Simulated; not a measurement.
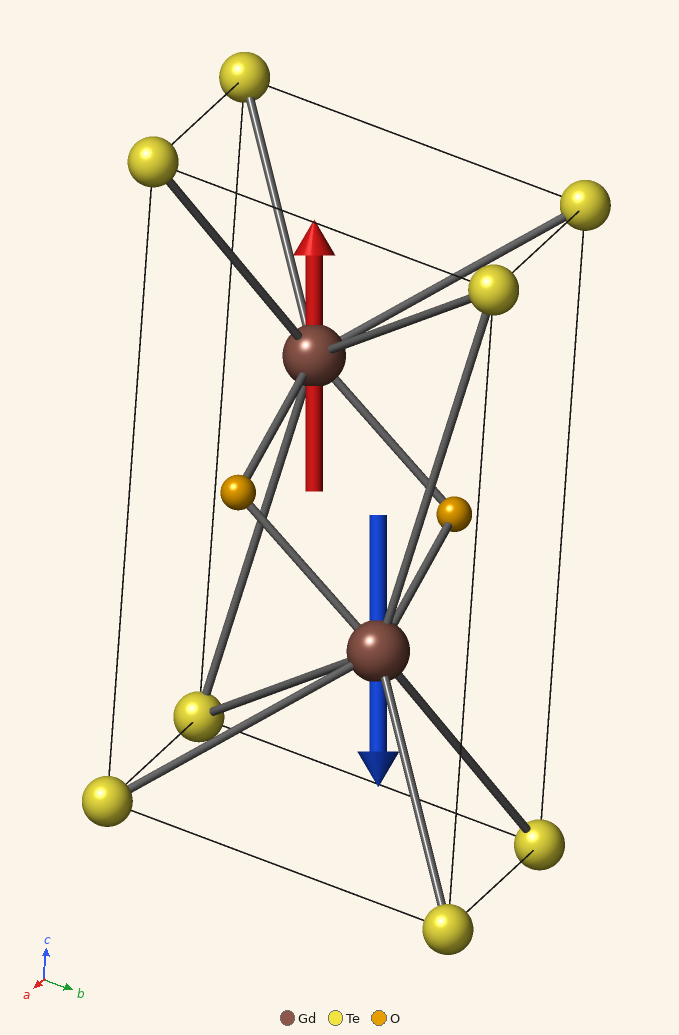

We look at a ball-and-stick model of the crystal slightly off an axis. Atoms at the boundary of the cell (the run's own, in a reduced setting) (the box) are drawn once for each face, edge or corner they touch. Arrows are the site magnetic moments above 0.25 μB (those induced on non-metal atoms are left out); longer means larger, and red and blue are up and down (without spin-orbit coupling the axis itself is arbitrary).

This is the state reached for Gd$_{2}$TeO$_{2}$. Electronic-structure method: unnamed code, DFT r2SCAN, scalar-relativistic, plane waves, PAW. Parameters: an energy cutoff of 500 eV, k-points about 0.28 Å⁻¹ apart, Gaussian smearing of 0.05 eV, collinear spins.

> Name the magnetic order and give the moments.

Antiferromagnetic (within this cell). Site moments: 1 Gd +6.9 μB and 1 Gd −6.9 μB. The net spin moment of the whole cell is 0.0 μB.

Origin of the cell: a structure type known for this compound. It was relaxed at fixed volume with DFT r2SCAN, scalar-relativistic, plane waves, PAW.

Cost: the r2SCAN fixed-volume relaxation behind this (5 atoms in its input) took 2 min of wall time on 4 threads of Arm Neoverse V2, with a peak memory of 1.1 GiB. Command: `dft run input.yaml --threads 4 --pin off --max-ram 8192MiB --backend cpu --events-out ev --progress --plain --runs-dir out`. The host was shared, and the program was a development build.
